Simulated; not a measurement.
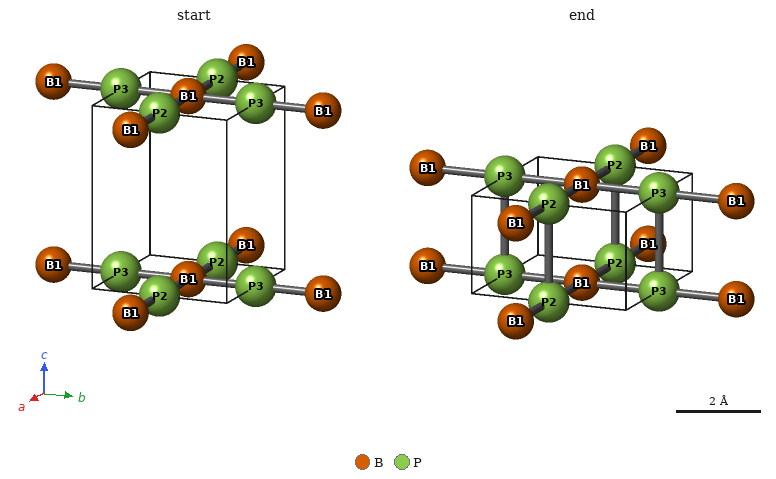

The structure of crystalline BP$_{2}$ (a generated structure, set up in P4/mmm) (coarse preliminary run) before (left) and after (right) a relaxation, at one scale.

A ball-and-stick model of the cell of the calculation, seen slightly off an axis.

These are results of DFT PBE, scalar-relativistic, plane waves, PAW, not measurements. (plane-wave cutoff 420 eV; k-point mesh 6 × 6 × 4; occupations gaussian; smearing width 0.1 eV; no spin polarisation; cell and atoms relaxed; force threshold 0.04 eV/Å; at most 70 steps)

Describe what moved and what it gained.

The atoms keep their places relative to the cell (all moves are under 0.005 Å). The volume changes by −29.8 %, with a = b 3.522 → 4.033 Å (+14.5 %), c 4.541 → 2.432 Å (−46.4 %). Some distances before and after: P2–P2 4.541 → 2.432 Å, P2–P3 2.491 → 2.851 Å, B1–P2 1.761 → 2.016 Å. The space group stays P4/mmm (No. 123). The energy falls by 745 meV per atom in 16 accepted moves (20 points after the start). All forces vanish by symmetry, so only the cell relaxes. The pressure goes from 28.13 to 0.01 GPa. The line search rejected the trial steps at points 12, 15 of the run, counted from 0. At 2 points the geometry stayed and the basis and grid were re-selected for the new cell (energy shift of 7.0 meV per atom at most each time).

Time and hardware: the PBE cell relaxation behind this (3 atoms in its input) took 25 s of wall time on one thread of Arm Neoverse V2, with a peak memory of 0.3 GiB. Command: `dft run input.yaml --threads 1 --pin off --max-ram 2048MiB --backend cpu --events-out ev --progress --plain --runs-dir out`. The host was shared, so the time is rough. The program was a development build.
